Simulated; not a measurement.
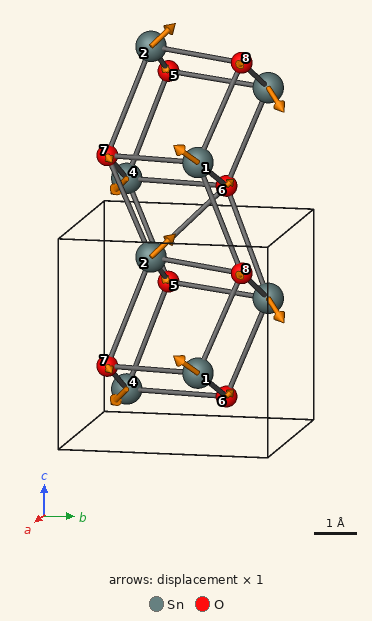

A relaxation of a crystal of SnO (built on the FeSi-198 type type). The starting structure is drawn; orange arrows show the displacements (the part carried along by the change of the cell is left out), at their true length.

The picture is a ball-and-stick view of the cell of the calculation, repeated 1 × 1 × 2 with one cell outlined, seen slightly off an axis.

All numbers below come from DFT, PBEsol, plane waves, PAW.

Input
```yaml
crystal:
  lattice:
    - [5.21897879, 0.0, 0.0]
    - [0.0, 5.21897879, 0.0]
    - [0.0, 0.0, 5.21897879]
  atoms:
    - { symbol: Sn, position: [0.86308769, 0.63691231, 0.36308769] }
    - { symbol: Sn, position: [0.63691231, 0.36308769, 0.86308769] }
    - { symbol: Sn, position: [0.36308769, 0.86308769, 0.63691231] }
    - { symbol: Sn, position: [0.13691231, 0.13691231, 0.13691231] }
    - { symbol: O, position: [0.15869827, 0.34130173, 0.65869827] }
    - { symbol: O, position: [0.34130173, 0.65869827, 0.15869827] }
    - { symbol: O, position: [0.65869827, 0.15869827, 0.34130173] }
    - { symbol: O, position: [0.84130173, 0.84130173, 0.84130173] }
kpoints:
  mp_grid: { grid: [4, 4, 4] }
hamiltonian:
  xc: pbesol
scf:
  occupations: { method: fermi_dirac, width: 0.03 }
relax:
  f_tol: 0.01
  cell: {}
  max_steps: 120
```

Launched with:
```bash
dft run input.yaml --threads 2 --pin off --max-ram 20275MiB --backend cpu --events-out ev --progress --plain --runs-dir out
```

**Which element moves most?**

Tin: up to 0.88 Å, against 0.27 Å for oxygen.

**Describe the change and its energy.**

The largest moves relative to the cell, 0.88 Å, are those of Sn1, Sn2, Sn3 and Sn4. Sn1 goes along [1 −1 1]. By element the largest moves are Sn 0.88 Å, O 0.27 Å. The volume changes by −2.1 %, with a = b = c 5.219 → 5.182 Å (−0.7 %). Some distances before and after: Sn1–O6 2.927 → 3.737 Å, Sn1–O5 2.672 → 2.040 Å, Sn1–O6 (another image) 2.717 → 2.427 Å. The space group stays P2_13 (No. 198). Over 10 accepted moves (13 points after the start) the energy falls by 5.458 eV per cell of the calculation. The largest force component goes from 0.37 to 0.00064 eV/Å. Pressure: −12.59 GPa at the start and −0.01 GPa at the end. The line search rejected the trial step at point 9 of the run, counted from 0. The SCF was repeated twice at an unchanged geometry on a basis and grid sized afresh for the cell, which shifted the energy by 6.4 meV per cell of the calculation at most.

The PBEsol relaxation behind this (8 atoms in its input) needed 30 s of wall time on 2 threads of AMD EPYC 7R13 (Zen 3), with a peak memory of 0.61 GiB. The host was shared, and the program was a development build.
